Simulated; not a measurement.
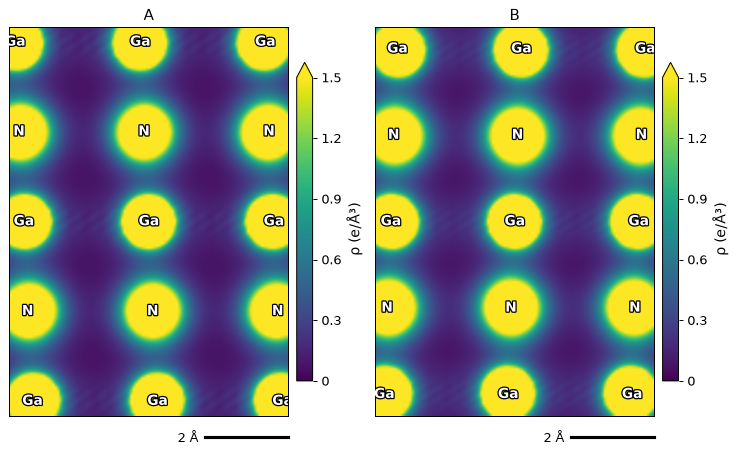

GaN. The valence charge density (pseudo) of two cells that differ in size and shape, on the (101̄) plane of each (indices in the axes of the calculation cell), at one length scale and on one colour scale: A has 10.0 Å³ an atom and B 8.9.

Space group R-3m; started from the rocksalt prototype, which need not be the ambient phase.

Computed with DFT, r2SCAN with spin-orbit coupling, plane waves, PAW.

Q: What changes from the larger cell to the smaller?

A: From the larger cell to the smaller, the shortest Ga–N contact goes from 2.16 to 2.07 Å, and the density at its midpoint from 0.48 to 0.56 e/Å³; the pressure goes from −14 to 14 GPa; the Kohn–Sham gap goes from 0.53 eV to 1.4 eV.

Of two timed runs behind this (inputs of 2 atoms), the shorter took 19 s of wall time and the longer 27 s, on one NVIDIA H100 GPU, with 2 threads of AMD EPYC 7R13 (Zen 3). The hosts were shared with other jobs. The program was a development build.
